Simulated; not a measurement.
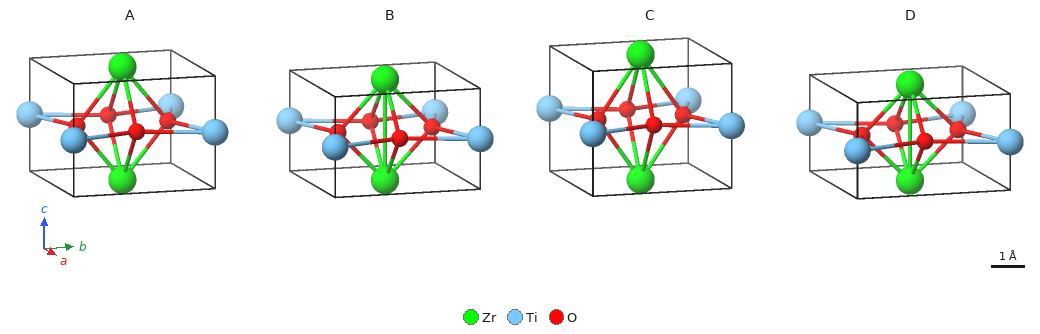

4 geometries from one relaxation of crystalline ZrTiO₄ (a generated structure, set up in P4/mmm) (coarse preliminary run), in shuffled order. A ball-and-stick model of the cell of the calculation, seen slightly off an axis.

Computed with DFT PBE, scalar-relativistic, plane waves, PAW. (plane-wave cutoff 420 eV; k-point mesh 4 × 4 × 4; occupations gaussian; smearing width 0.1 eV; collinear spin; cell and atoms relaxed; force threshold 0.04 eV/Å; at most 70 steps)

> Order the frames from highest to lowest energy.

C, A, B, D. They are steps 0, 2, 4, 13, at +3.535 eV per cell of the calculation, +1.524 eV per cell of the calculation, +0.355 eV per cell of the calculation relative to the last. Over 9 accepted moves (13 points after the start) the energy falls by 3.535 eV per cell of the calculation. Largest force component: 1.7 eV/Å at the start, 0.0046 eV/Å at the end. Pressure: −7.21 GPa at the start and −0.02 GPa at the end. The line search rejected the trial step at point 7 of the run, counted from 0. At 3 points the geometry stayed and the basis and grid were re-selected for the new cell (energy shift of 85.2 meV per cell of the calculation at most each time). The largest moves relative to the cell, 0.034 Å, are those of O atoms. Ti and Zr stay in place. Cell: a = b 4.529 → 4.995 Å (+10.3 %), c 3.963 → 3.050 Å (−23.0 %). Volume −6.3 %. Some distances before and after: Zr–Zr 3.963 → 3.050 Å, Ti–Ti 3.963 → 3.050 Å, O–Ti 2.427 → 2.665 Å, O–Zr 2.421 → 2.188 Å. Among the angles between lasting bonds that change: Zr–O–Zr 109.8° → 88.4°, Zr–O–Ti 101.9° → 104.5°. The space group stays P4/mmm (No. 123). The run may lie on a higher electronic state than the lowest, so the end point isn't shown to be the ground-state structure.

Limits of the set-up: the k-point mesh may be coarse for a cell with partly filled bands.

A run of the PBE cell relaxation behind this (6 atoms in its input) needed 3 min on one thread of Arm Neoverse V1, with a peak memory of 0.53 GiB. The command was `dft run input.yaml --threads 1 --pin off --max-ram 2560MiB --backend cpu --events-out ev --progress --plain --runs-dir out`. The host was shared, and the program was a development build.
